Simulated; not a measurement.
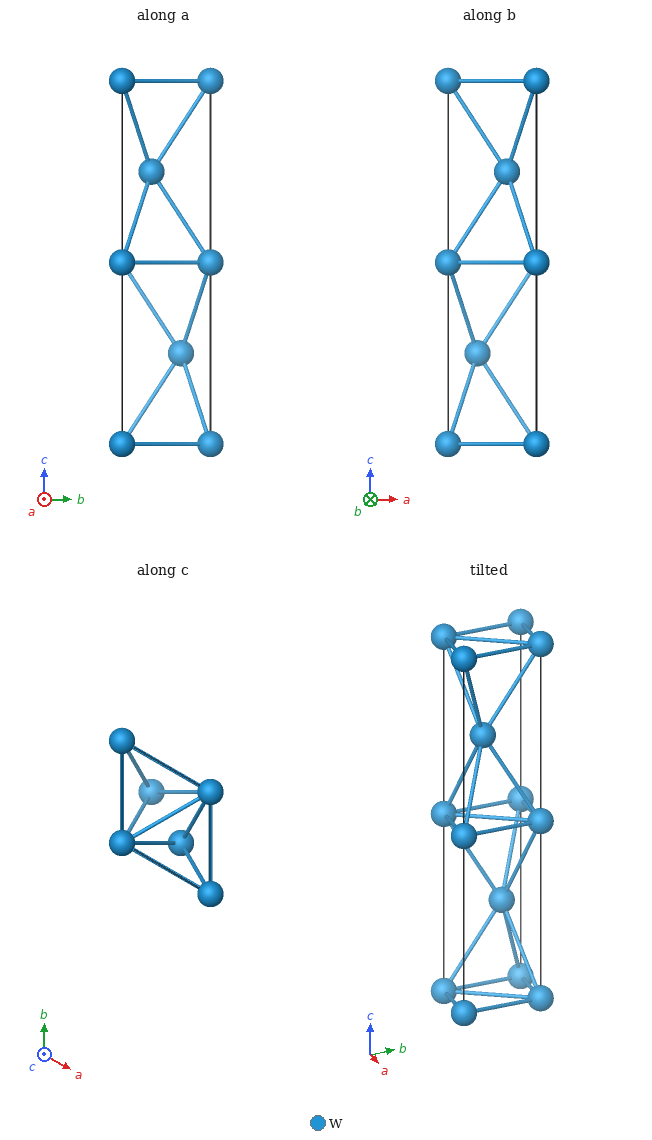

The structure above is drawn in ball-and-stick style and viewed along the a axis, along the b axis, along the c axis and slightly off an axis. Atoms at the boundary of the conventional unit cell (the box) are drawn once for each face, edge or corner they touch.

Lattice parameters: a = 2.764 Å, b = 2.764 Å, c = 9.832 Å, α = 90.00°, β = 90.00°, γ = 120.00°.

Convert the drawing into a table of Wyckoff sites.

Space group P6_3/mmc (No. 194).
| atom | site | x | y | z |
| --- | --- | --- | --- | --- |
| W | 2a | 0.0000 | 0.0000 | 0.0000 |
| W | 2c | 0.3333 | 0.6667 | 0.2500 |

Origin of the cell: a structure type filled with this element by a generator (whether the element takes this form wasn't checked). Earlier steps of the study may have refined or changed the cell and positions. An electronic-structure calculation with the program was run on it.

The r2SCAN single point behind this (4 atoms in its input) took 2.3 min on one thread of Arm Neoverse V1, with a peak memory of 1.3 GiB. The host was shared, and the program was a development build.
